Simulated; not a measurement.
Be

```
Be
1.0
     2.25375    0.00000    0.00000
    -1.12687    1.95180    0.00000
     0.00000    0.00000    7.18491
Be
4
Direct
  0.00000 0.00000 0.00000
  0.33333 0.66667 0.25000
  0.00000 0.00000 0.50000
  0.66667 0.33333 0.75000
```

Space group P6₃/mmc; a generated structure, not necessarily the stable one.

Method: DFT r2SCAN, scalar-relativistic, plane waves, PAW.

### What can the converged valence pseudo-density and electron localisation function tell about the bonding?

Be–Be (2.22 Å): ρ is about 0.28 e/Å³ halfway; the ELF peaks at about 0.65 between the atoms.
The ELF has a maximum of about 0.80 in the space between the atoms, on no atom or two-centre bond.

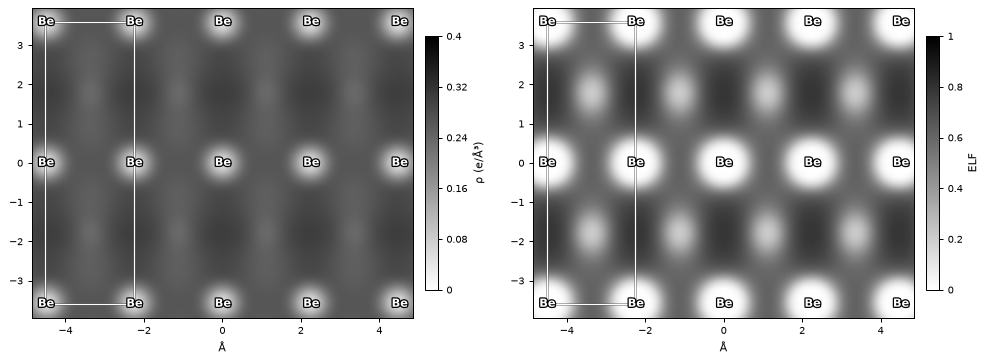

Computed valence pseudo-density and electron localisation function on the (100) plane of the conventional cell, in this order. Atoms just off the plane (Be, 0.7 Å away) can leave unmarked features too.

Timing: the r2SCAN cell relaxation behind this (4 atoms in its input) took 20 s (wall time) on one thread of AMD EPYC 7R13 (Zen 3), with a peak memory of 0.55 GiB. The host was shared, so the time is rough. The program was a development build.
